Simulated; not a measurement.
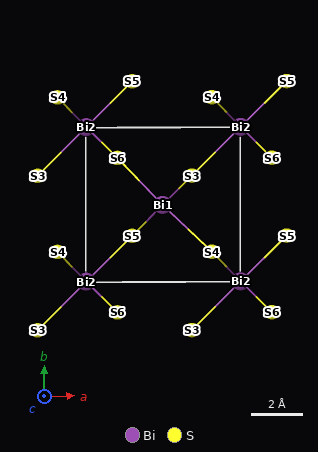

Starting structure of crystalline BiS2 (built on the MgH2-136 type type). Style: ball-and-stick. Shown: the cell of the calculation, along the c axis.

Case: shaken.

Level of theory: DFT, PBEsol, plane waves, PAW.

Input
```yaml
crystal:
  lattice:
    - [6.1190825163, 0.0044231093, 0.0406799872]
    - [0.0044231093, 6.1235172205, -0.037944562]
    - [0.0281108825, -0.0262206357, 4.2720033357]
  atoms:
    - { symbol: Bi, position: [0.4970310492, 0.4987204495, 0.4915968181] }
    - { symbol: Bi, position: [0.0026816163, 0.0029509736, -0.0041937164] }
    - { symbol: S, position: [0.6876875476, 0.688332221, -0.0044274665] }
    - { symbol: S, position: [0.8168906894, 0.1953785785, 0.4876928128] }
    - { symbol: S, position: [0.3012017591, 0.2991435911, -0.0180652757] }
    - { symbol: S, position: [0.2049963563, 0.8032239, 0.5034194249] }
kpoints:
  mp_grid: { grid: [4, 4, 4] }
hamiltonian:
  xc: pbesol
scf:
  occupations: { method: fermi_dirac, width: 0.05 }
relax:
  f_tol: 0.01
  cell: {}
  max_steps: 120
```

Command:
```bash
dft run input.yaml --threads 2 --pin off --max-ram 2211MiB --backend cpu --events-out ev --progress --plain --runs-dir out
```

**Where does the relaxation end?**

The atom that moves furthest relative to the cell is S4 (1.45 Å along [1 2 −2]). By element the largest moves are S 1.45 Å, Bi 0.66 Å. Cell: a 6.119 → 5.617 Å (−8.2 %), b 6.124 → 6.638 Å (+8.4 %), c 4.272 → 4.151 Å (−2.8 %), α 90.7° → 79.2°, β 89.2° → 102.0°, γ 89.9° → 85.2°. Volume −7.8 %. Some distances before and after: Bi1–S4 4.560 → 2.789 Å, S3–S4 3.788 → 2.078 Å, Bi2–S5 4.659 → 3.219 Å, Bi2–S4 2.742 → 3.241 Å. New near contacts form: Bi1–S4 (4.56 → 2.79 Å), S3–S4 (3.79 → 2.08 Å). Bond angles that change, for instance: S5–Bi1–S6 91.2° → 147.0°, S4–Bi1–S6 177.2° → 128.3°, S3–Bi1–S5 179.1° → 145.7°. The space group stays P1 (No. 1). After 27 accepted moves (31 points after the start) the energy has fallen by 265 meV per atom. The largest force component goes from 0.48 to 0.0052 eV/Å. Pressure: 0.65 GPa at the start and 0.01 GPa at the end. The line search rejected the trial steps at points 9, 16 of the run, counted from 0. At 2 points the geometry stayed and the basis and grid were re-selected for the new cell (energy shift of 0.7 meV per atom at most each time).

Final geometry:

```
Bi S
1.0
     5.57583    0.28950   -0.61703
     0.28876    6.60435    0.60613
    -0.43401    0.42167    4.10704
Bi S
2 4
Direct
  0.39423 0.45772 0.47922
  0.95503 0.02961 0.01060
  0.68591 0.63042 0.00149
  0.90783 0.37894 0.33342
  0.39898 0.17303 0.03818
  0.16851 0.81804 0.59311
```

After the run, drawn alike:

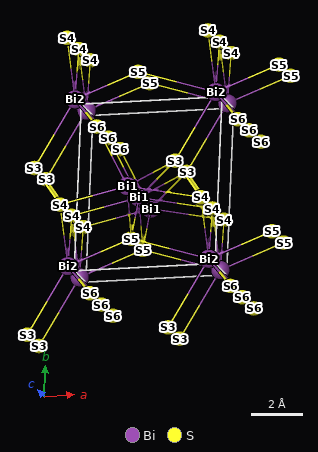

Timing: the PBEsol relaxation behind this (6 atoms in its input) took 5.2 min of wall time on 2 threads of Arm Neoverse V1, with a peak memory of 0.46 GiB. The host was shared with other jobs. The program was a development build.
